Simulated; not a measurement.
## Band-structure calculation of Hf

- system: Hf (1 atom in the cell)
- method: DFT, PBE, all-electron LAPW, scalar-relativistic, no spin polarisation

Its volume is 0.45 times that of the source entry. It belongs to a series of runs on one base structure; here: volume scaled by 0.45, LAPW.

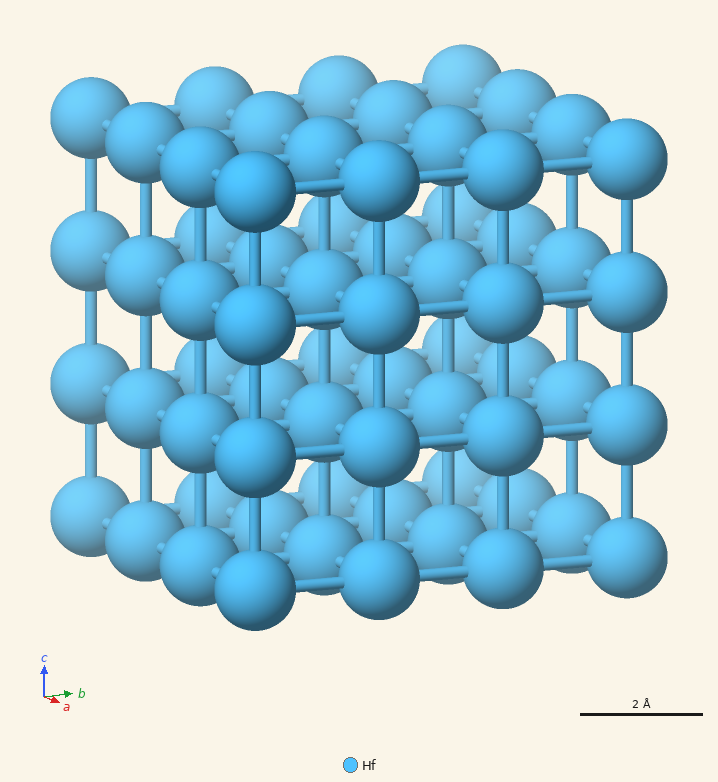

Fig. 1: The structure as given in the input (ball-and-stick view of the cell of the calculation, repeated 3 × 3 × 3, seen slightly off an axis). Near neighbours in the crystal (not all of them lie inside the picture): Hf has 6 Hf at 2.24 Å.

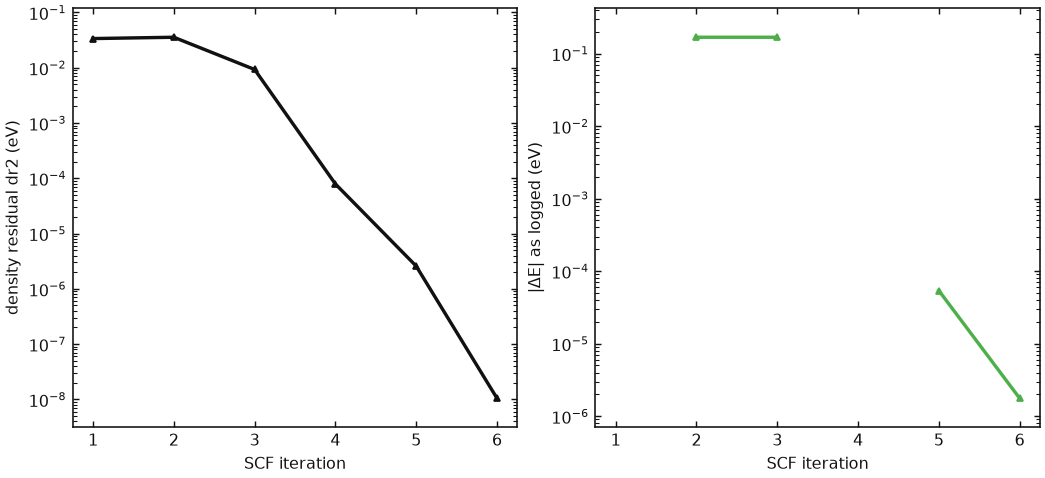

Fig. 2: Convergence of the self-consistent field: density residual dr2 and size of the energy change against the SCF iteration. The residual falls almost steadily, with no more than small rises.

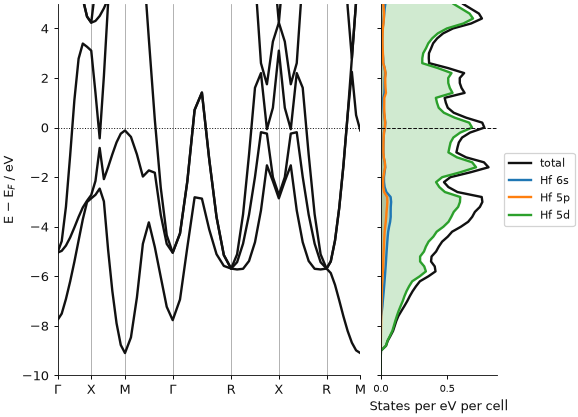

Fig. 3: Band structure along Γ–X–M–Γ–R–X–R–M and density of states (projected on atomic shells), with energies from the Fermi level. Bands cross the Fermi level: a metal at this level of theory.

The input and output of the run follow.

## The input
```yaml
crystal:
  lattice:
    - [2.235792648, 0.0, 0.0]
    - [0.0, 2.235792648, 0.0]
    - [0.0, 0.0, 2.235792648]
  atoms:
    - { symbol: Hf, position: [0.0, 0.0, 0.0] }
kpoints:
  mp_grid: { grid: [15, 15, 15] }
  band_path:
    path:
      - [0.0, 0.0, 0.0]
      - [0.0, 0.5, 0.0]
      - [0.5, 0.5, 0.0]
      - [0.0, 0.0, 0.0]
      - [0.5, 0.5, 0.5]
      - [0.0, 0.5, 0.0]
      - [0.5, 0.5, 0.5]
      - [0.5, 0.5, 0.0]
    npoints: 8
scf:
  occupations: { method: fermi_dirac, width: 0.08 }
hamiltonian:
  xc: pbe
  pseudopotentials: { kind: all_electron, lapw: { basis_error: 0.001 } }
output:
  forces: true
  stress: true
  eigenvalues: true
  populations: true
  dos: { projected: true, de: 0.2, e_range: [-14, 8] }
```

Command:
```bash
dft run input.yaml --threads 1 --pin off --max-ram 2048MiB --backend cpu --events-out ev --progress --plain --runs-dir out
```

## Output
```
Hf: projections on atomic orbitals take those of the free atom 1s2 2s2 2p6 3s2 3p6 3d10 4s2 4p6 4d10 4f14 5s2 5p6 5d2 6s2, of charge +0.00 (hamiltonian.pseudopotentials.projection_atoms)
LAPW: plane waves up to 11.500 Å⁻¹, error target 1.0e-3 eV per atom; small_component_spin mean_spin; Hf in spheres of 1.118 Å, 44 of its electrons in bands, Dirac shells [] (how accurate: hamiltonian.pseudopotentials.lapw.basis_error, Limitations)
Engine: dft, x86_64-unknown-linux-gnu
Pseudopotentials: kind: all_electron
Pseudopotential: Hf, LAPW, valence charge 44, lapw/all_electron/scalar/gaussian/Hf, Koelling and Harmon's equation, gaussian nucleus
Functional definition: PBE
  parameter kappa = 0.804
  parameter beta = 0.06672455060314922
  exchange = pbe_x(kappa = kappa, mu = beta*pi^2/3)
  correlation = pbe_c(beta = beta)
Crystal: 1 atoms, lattice volume = 11.176 Å³
Basis set: ecut = 503.86170414660234 eV, 257 PW (Γ), exchange–correlation at level 2
Bands: 27, of which v1, the nominal top of the filled ones, is band 22 counted from 1 (21 counted from 0)
Symmetry: 48 space group operations
Space group: Pm-3m (ITA 221), of the structure as read, at distance tolerance 2.2e-5 Å
k-points: 120 of 3375
Non-local potential: Hf, projectors of the file, none
Initial density: superposition of atomic densities (chi_scale 0.1, normalization cell)
Initial wavefunctions: plane waves of lowest kinetic energy (no species holds an atomic orbital)
Functional: x = pbe(κ = 0.804, μ = 0.2195149727645171), c = pbe(β = 0.06672455060314922)
iter 1 solved again at ethr=7.62e-5 eV; its pass at ethr=1.00e-1 eV (dr2=3.35e-2 eV) is discarded
SCF iter   1: F=—  HF=-410243.585619 eV  |F-HF|=—  |Δ(HF+E_count)|=         —  Δρ=3.15e-2  dr2=3.37e-2  ethr=7.62e-5  ⟨swp⟩=3.0  Hψ=21605  notcnv=0
preconditioner: auto → none  [metal: Δε(μ)=0.016 eV  Ē_g=23.538 eV  σ=0.080 eV  W_gap=0.05  n_scr=6 (ndim 8)  ℏωp=54.4 eV  f_vac=0.000  D(μ)=0.81/eV (n_scr^D=6)  sad-step TF]
SCF iter   2: F=—  HF=-410243.417886 eV  |F-HF|=—  |Δ(HF+E_count)|=   1.68e-1  Δρ=2.21e-2  dr2=3.56e-2  ethr=7.62e-5  ⟨swp⟩=3.0  Hψ=11083  notcnv=0
SCF iter   3: F=—  HF=-410243.250114 eV  |F-HF|=—  |Δ(HF+E_count)|=   1.68e-1  Δρ=1.36e-2  dr2=9.29e-3  ethr=7.62e-5  ⟨swp⟩=2.0  Hψ=9967  notcnv=0
iter 4 solved again at ethr=1.79e-7 eV; its pass at ethr=2.11e-5 eV (dr2=7.88e-5 eV) is discarded
SCF iter   4: F=—  HF=-410243.244979 eV  |F-HF|=—  |Δ(HF+E_count)|=         —  Δρ=1.53e-3  dr2=7.89e-5  ethr=1.79e-7  ⟨swp⟩=2.0  Hψ=16259  notcnv=0
the basis was enlarged: its passes take 47.2 KiB over the memory plan, 1 of 1 planned eigensolver slots
SCF iter   5: F=—  HF=-410243.244925 eV  |F-HF|=—  |Δ(HF+E_count)|=   5.40e-5  Δρ=2.66e-4  dr2=2.58e-6  ethr=1.79e-7  ⟨swp⟩=2.0  Hψ=9623  notcnv=0
SCF iter   6: F=-410243.244927 eV  HF=-410243.244927 eV  |F-HF|=4.07e-9  |Δ(HF+E_count)|=   1.77e-6  Δρ=1.61e-5  dr2=1.05e-8  ethr=5.85e-9  ⟨swp⟩=3.0  Hψ=9837  notcnv=0
SCF 1 converged in 6 iterations: F = -410243.244927 eV  dr2 = 1.05e-8
NSCF: frozen V_eff on 57 k-points
SCF converged after 6 iterations
Free energy (F): -410243.244927 eV
Harris-Foulkes:  -410243.244927 eV  (|F-HF|=4.07e-9)
Internal energy: -410243.228319 eV  (E = F + TS)
E sigma→0 (E₀):  -410243.236623 eV
Entropy (-TS):   -0.016608 eV (-16.608 meV/atom)
Fermi energy:    41.176026 eV
--- Per-component energies (eV) ---
  E_band       = -3918.549441
  E_kinetic    = 456529.657441
  E_xc         = -8427.705001
  E_electrostatic = -858345.180758  (all electrons and nuclei)
  E_smearing   = -0.016608  (= −TS)
  E_closure    = 0.000000  (closes the sum)
  E_atoms      = -410242.921030  (free atoms, spherical and without spin; not in F)
  Σ components = -410243.244927   (vs F -410243.244927, Δ=0.00e0)
  Basis errors (estimates in eV, not in F): energy 3.4e-4 per atom: plane waves 3.0e-4 (1.7e-4 summed), levels above the bands 4.6e-102, relativity 3.4e-8, radial functions 3.6e-5, core shells 1.5e-11; eigenvalues (radial functions only) 5.0e-6; not estimated: angular momenta, meshes, grids; target (lapw.basis_error) 1.0e-3; muffin-tin radii Hf 1.118 Å
--- Forces (eV/Å), atoms counted from 1 ---
  atom   1  Hf    -0.00000000    -0.00000000     0.00000000
  max |Σ_I F_I| component: 1.05e-30 eV/Å
--- Stress (GPa, compression-positive) ---
      279.520674       0.000000       0.000000
        0.000000     279.520674       0.000000
        0.000000       0.000000     279.520674
  P = ⅓ Tr σ = 279.5207 GPa (2795.207 kbar)
--- Band table (eV; the first three rows and the last of 120) ---
  k-point 0: bands = ["-464.8642", "-331.5632", "-331.5632", "-331.5632", "-159.4002", "-159.4002", "-159.4002", "-159.3945", "-159.3945", "-21.6816", "13.2005", "13.2005", "13.2005", "29.8775", "29.8775", "29.8775", "30.2263", "30.2263", "30.2263", "30.2663", "33.4086", "36.1308", "36.1308", "55.0644", "55.0644", "55.0644", "63.6688"]
  k-point 1: bands = ["-464.8642", "-331.5632", "-331.5632", "-331.5632", "-159.4002", "-159.4002", "-159.4002", "-159.3945", "-159.3944", "-21.6412", "12.7958", "13.2340", "13.2340", "29.8622", "29.8865", "29.8865", "30.1557", "30.2311", "30.2311", "30.2619", "33.7044", "36.2143", "36.6595", "54.2421", "54.2421", "55.1156", "62.5455"]
  k-point 2: bands = ["-464.8642", "-331.5632", "-331.5632", "-331.5632", "-159.4003", "-159.4003", "-159.4002", "-159.3945", "-159.3941", "-21.5254", "11.7394", "13.3296", "13.3296", "29.8204", "29.9116", "29.9116", "30.0052", "30.2465", "30.2465", "30.2495", "34.3508", "36.4541", "38.2274", "52.4375", "52.4375", "55.2624", "60.3825"]
  k-point 119: bands = ["-464.8642", "-331.5632", "-331.5632", "-331.5632", "-159.4010", "-159.4010", "-159.4010", "-159.3909", "-159.3909", "-18.7652", "8.6937", "8.7018", "8.7018", "29.6540", "30.0068", "30.0132", "30.0132", "30.2782", "30.2782", "30.2929", "35.5158", "35.6460", "35.6460", "47.9887", "61.4830", "61.4830", "67.5303"]
--- Löwdin populations: 1 site ---
  site symbol       q [e]
     0     Hf     71.9719
  spilling = 0.000390 (of n_electrons = 72.000000)
```

## File dos.tsv
```
# E-E_F[eV]	g_bin_mean(E)[states/eV]	N(E)
# format = dft-dos/2
# fermi_ev = 41.176026
# fermi_mp_grid = 15 15 15
# fermi_mp_shift = 0 0 0
# tetrahedron_fermi_ev = 41.228241
# g_bin_mean(E): the states in a bin one row spacing wide, centred on E, divided by that spacing. States that the method places at a single energy (under output.dos.method: tetrahedron, those of a tetrahedron whose four corners have one energy) are counted whole in the row whose bin holds that energy (on the edge of two bins, in the lower row). The sum of g_bin_mean over a run of rows, times the row spacing, is the number of states from half a spacing under the first of them to half a spacing over the last (a plain sum, not the trapezoid rule).
-14.000000	0.000000e0	2.600000e1
-13.800000	0.000000e0	2.600000e1
-13.600000	0.000000e0	2.600000e1
-13.400000	0.000000e0	2.600000e1
-13.200000	0.000000e0	2.600000e1
-13.000000	0.000000e0	2.600000e1
-12.800000	0.000000e0	2.600000e1
-12.600000	0.000000e0	2.600000e1
-12.400000	0.000000e0	2.600000e1
-12.200000	0.000000e0	2.600000e1
-12.000000	0.000000e0	2.600000e1
-11.800000	4.642828e-3	2.600000e1
-11.600000	7.559639e0	2.639784e1
-11.400000	1.470114e1	2.894807e1
-11.200000	1.834697e1	3.195462e1
-11.000000	2.108613e1	3.644676e1
-10.800000	8.259037e0	3.947233e1
-10.600000	4.244281e-2	4.000000e1
-10.400000	0.000000e0	4.000000e1
-10.200000	0.000000e0	4.000000e1
-10.000000	0.000000e0	4.000000e1
-9.800000	0.000000e0	4.000000e1
-9.600000	0.000000e0	4.000000e1
-9.400000	0.000000e0	4.000000e1
-9.200000	0.000000e0	4.000000e1
-9.000000	9.343621e-4	4.000000e1
-8.800000	3.953999e-2	4.000418e1
-8.600000	5.234462e-2	4.001277e1
-8.400000	7.279001e-2	4.002538e1
-8.200000	9.242292e-2	4.004203e1
-8.000000	1.046965e-1	4.006174e1
-7.800000	1.167975e-1	4.008390e1
-7.600000	1.325460e-1	4.010868e1
-7.400000	1.547147e-1	4.013730e1
-7.200000	1.775110e-1	4.017056e1
-7.000000	1.992431e-1	4.020828e1
-6.800000	2.183191e-1	4.025005e1
-6.600000	2.398446e-1	4.029574e1
-6.400000	2.653013e-1	4.034618e1
-6.200000	2.946595e-1	4.040209e1
-6.000000	3.586182e-1	4.046540e1
-5.800000	4.123770e-1	4.054491e1
-5.600000	4.066348e-1	4.062807e1
-5.400000	3.786462e-1	4.070574e1
-5.200000	3.826580e-1	4.078167e1
-5.000000	4.165370e-1	4.085937e1
-4.800000	4.371923e-1	4.094573e1
-4.600000	4.623660e-1	4.103627e1
-4.400000	5.046419e-1	4.113268e1
-4.200000	5.374312e-1	4.123729e1
-4.000000	6.034202e-1	4.134974e1
-3.800000	6.585350e-1	4.147741e1
-3.600000	6.890511e-1	4.161259e1
-3.400000	7.093345e-1	4.175228e1
-3.200000	7.468165e-1	4.189729e1
-3.000000	7.656899e-1	4.204876e1
-2.800000	7.606871e-1	4.220567e1
-2.600000	5.777573e-1	4.233987e1
-2.400000	5.098226e-1	4.244621e1
-2.200000	4.760980e-1	4.254398e1
-2.000000	5.244047e-1	4.263986e1
-1.800000	6.776384e-1	4.276155e1
-1.600000	8.119783e-1	4.290999e1
-1.400000	7.774633e-1	4.307511e1
-1.200000	6.429686e-1	4.321841e1
-1.000000	5.698832e-1	4.333511e1
-0.800000	5.781146e-1	4.344962e1
-0.600000	5.882037e-1	4.356617e1
-0.400000	6.128444e-1	4.368567e1
-0.200000	6.727355e-1	4.381288e1
0.000000	7.807824e-1	4.395795e1
0.200000	7.647206e-1	4.411761e1
0.400000	6.432692e-1	4.425898e1
0.600000	5.495328e-1	4.437677e1
0.800000	5.048337e-1	4.448119e1
1.000000	4.904312e-1	4.458033e1
1.200000	4.812906e-1	4.467755e1
1.400000	6.317642e-1	4.478672e1
1.600000	6.084282e-1	4.491294e1
1.800000	5.953760e-1	4.503322e1
2.000000	5.951413e-1	4.515150e1
2.200000	6.281129e-1	4.527498e1
2.400000	5.077574e-1	4.539566e1
2.600000	3.642497e-1	4.547552e1
2.800000	3.616427e-1	4.554775e1
3.000000	3.629113e-1	4.562005e1
3.200000	3.792285e-1	4.569378e1
3.400000	3.945102e-1	4.577127e1
3.600000	4.249828e-1	4.585279e1
3.800000	4.695874e-1	4.594186e1
4.000000	5.438570e-1	4.604195e1
4.200000	6.806482e-1	4.616252e1
4.400000	7.624876e-1	4.631372e1
4.600000	7.396393e-1	4.646203e1
4.800000	6.777853e-1	4.660511e1
5.000000	6.168641e-1	4.673374e1
5.200000	5.929325e-1	4.685390e1
5.400000	6.160898e-1	4.697396e1
5.600000	5.891711e-1	4.709722e1
5.800000	5.215555e-1	4.720747e1
6.000000	4.795184e-1	4.730734e1
6.200000	4.239680e-1	4.739811e1
6.400000	3.776524e-1	4.747775e1
6.600000	3.530715e-1	4.755033e1
6.800000	3.483861e-1	4.761973e1
7.000000	3.459216e-1	4.768915e1
7.200000	3.956264e-1	4.776054e1
7.400000	5.386103e-1	4.785601e1
7.600000	5.519542e-1	4.796545e1
7.800000	6.095871e-1	4.808017e1
8.000000	6.454773e-1	4.820779e1
```

## File populations.tsv
```
# site	symbol	l	j	q
# orbitals = lowdin
# n_electrons = 72.000000
# spilling = 0.000390
# projection_atom_Hf: 1s2 2s2 2p6 3s2 3p6 3d10 4s2 4p6 4d10 4f14 5s2 5p6 5d2 6s2
0	Hf	0_1S	-	1.999998
0	Hf	0_2S	-	1.999896
0	Hf	0_3S	-	1.998677
0	Hf	0_4S	-	1.986725
0	Hf	0_5S	-	1.817686
0	Hf	0_6S	-	0.495538
0	Hf	1_2P	-	6.000000
0	Hf	1_3P	-	5.999971
0	Hf	1_4P	-	5.998196
0	Hf	1_5P	-	5.775045
0	Hf	2_3D	-	9.999999
0	Hf	2_4D	-	9.999492
0	Hf	2_5D	-	3.935278
0	Hf	3_4F	-	13.965404
```

## Key numbers

```tsv
quantity	value
outcome	converged
space group (tolerance 0.01 Å)	Pm-3m (221)
electrons in bands	44
free energy	−410243.2449 eV
Fermi energy	41.176 eV
pressure	279.52 GPa
electronic character	metal
largest force (length of the vector)	under 0.001 eV/Å
hardware	1 thread of Intel Xeon (Granite Rapids), 64 GiB of memory available, shared host
wall time	12 s
peak memory	0.43 GiB
```

## Remarks

Spin–orbit coupling is left out, which matters for Hf. The cell is under a pressure of 280 GPa at this level, so it is not at its volume of zero pressure.
